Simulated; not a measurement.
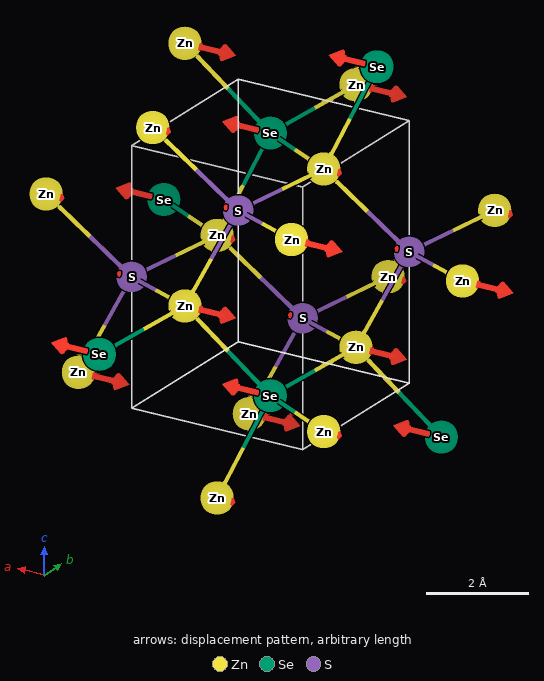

One vibrational mode of crystalline Zn$_{2}$SeS (a generated structure) at the zone centre. The red arrows are the displacements of the atoms (eigenvector over the root of the mass), of arbitrary overall length and sign. The picture is a ball-and-stick view of the cell of the calculation, seen from a free direction.

The calculation used an electronic-structure code, DFT PBE, scalar-relativistic, plane waves, PAW.

The input:
```yaml
crystal:
  lattice:
    - [3.9511445162, 0.0, 0.0]
    - [0.0, 3.9511445162, 0.0]
    - [0.0, 0.0, 5.5880721482]
  atoms:
    - { symbol: Zn, position: [0.5, 0.0, 0.7369962019] }
    - { symbol: Zn, position: [0.0, 0.5, 0.2630037981] }
    - { symbol: Se, position: [0.5, 0.5, 0.0] }
    - { symbol: S, position: [0.0, 0.0, 0.5] }
basis:
  ecutwfc: 420
kpoints:
  mp_grid: { grid: [8, 8, 6] }
hamiltonian:
  xc: pbe
scf:
  occupations: { method: fixed }
output:
  eigenvalues: true
phonons:
  method: dfpt
  dielectric: true
  rigid_motions: translations
  eigenvectors: true
  qmesh: [2, 2, 1]
  temperatures: { t_max: 1000, t_step: 100 }
  qpath:
    path:
      - [[0.0, 0.0, 0.0], [0.0, 0.5, 0.0], [0.5, 0.5, 0.0], [0.0, 0.0, 0.0], [0.0, 0.0, 0.5], [0.0, 0.5, 0.5], [0.5, 0.5, 0.5], [0.0, 0.0, 0.5]]
      - [[0.0, 0.5, 0.0], [0.0, 0.5, 0.5]]
      - [[0.5, 0.5, 0.0], [0.5, 0.5, 0.5]]
    npoints: 8
```

Run as
```bash
dft run input.yaml --threads 1 --pin off --max-ram 2560MiB --backend cpu --events-out ev --progress --plain --runs-dir out
```

Frequencies are those without the non-analytic (LO–TO) term.

Give the symmetry, activity and frequency of this mode.

Answer. This is the E mode (doubly degenerate; one member of the set is drawn) at 204 cm⁻¹, optical level 4 of 6, counted from below, infrared- and Raman-active by symmetry. All motion is along a; it stretches the Se–Zn bonds (2.46 Å); the kinetic energy is shared as Se 51 %, Zn 49 %. Its infrared intensity is 6.8 (D/Å)²/amu for the set.

The PBE phonon run behind this took 14 min of wall time on one thread of Intel Xeon Platinum 8488C (Sapphire Rapids), with a peak memory of 2.1 GiB. The host was shared with other jobs. The program was a development build.
